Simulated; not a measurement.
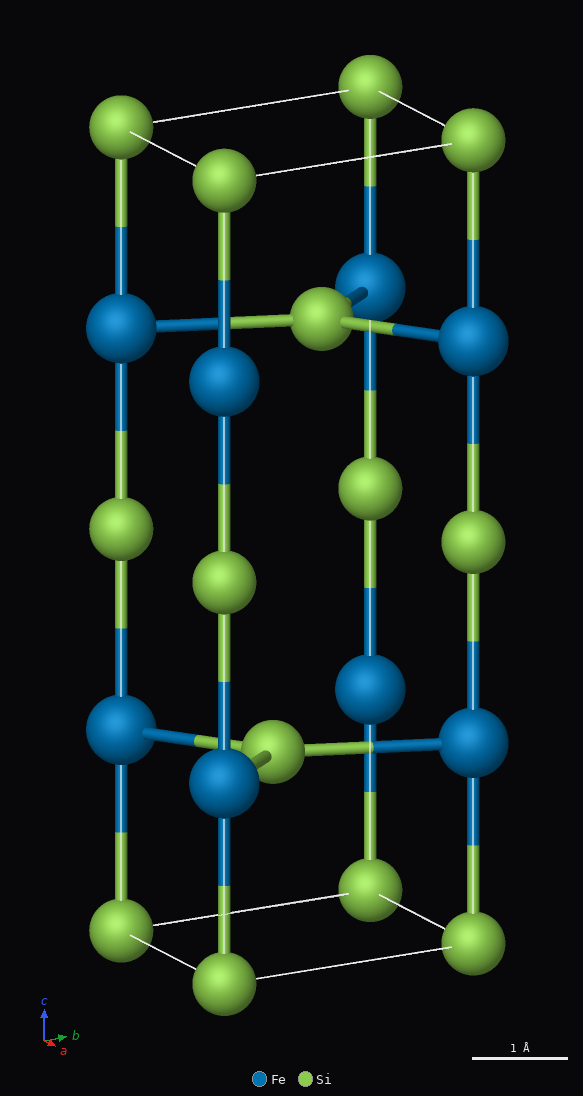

Crystal structure, ball-and-stick style, seen slightly off an axis. One conventional unit cell is outlined, and atoms on its boundary appear in each equivalent place. Cell: a = 3.82 Å, b = 3.82 Å, c = 8.57 Å, α = 90.00°, β = 90.00°, γ = 120.00°.

Origin of the cell: a random cell made by a generator, so it need not be a real form of the compound. Earlier steps of the study may have refined or changed the cell and positions. A calculation with the program used it as input.

State composition, symmetry and coordination.

The compound is FeSi₂. It is primitive hexagonal, space group P6_3/mmc (No. 194). Cell content: 2 Fe, 4 Si, that is 2 formula units. Fe bonds to five Si in a trigonal bipyramidal arrangement at about 2.1 to 2.2 Å. Si takes two kinds of site: 2a with two Fe in a linear arrangement at about 2.1 Å; 2d with three Fe in a trigonal planar arrangement at about 2.2 Å. The bonds build a three-dimensional framework.

Electronic-structure method: DFT PBE, scalar-relativistic, plane waves, PAW. Parameters: a 420 eV plane-wave basis, a 12×12×6 mesh of k-points, Gaussian smearing of 0.1 eV, no spin polarisation (a spin-restricted run, not always the ground state).

Is it conducting or gapped at this level?

No gap: in this calculation bands cross the Fermi level.

What net charge does each kind of atom have (Bader)?

Fe -0.96 e; Si +0.34 to +0.62 e.

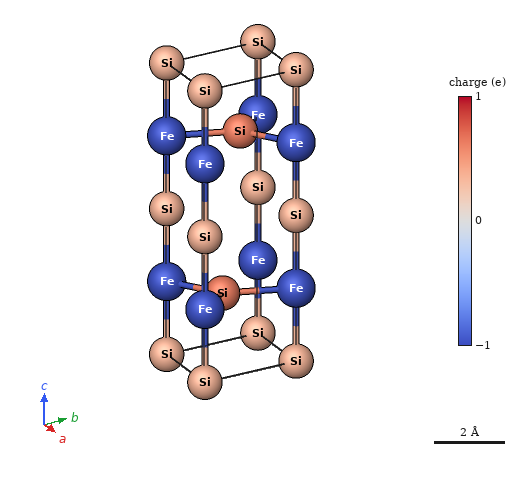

The atoms coloured by those charges. The run's cell of 6 atoms is drawn.

Is the structure relaxed at this level of theory?

Yes. All forces vanish to within 0.01 eV/Å. The pressure is 0.0 GPa, close to zero.

Run time: the PBE single point behind this (6 atoms in its input) took 3.1 min of wall time on one thread of Intel Xeon Platinum 8259CL (Skylake/Cascade Lake), with a peak memory of 0.67 GiB. The command was `dft run input.yaml --threads 1 --pin off --max-ram 2560MiB --backend cpu --events-out ev --progress --plain --runs-dir out`. The host was shared, so the time is rough. The program was a development build.
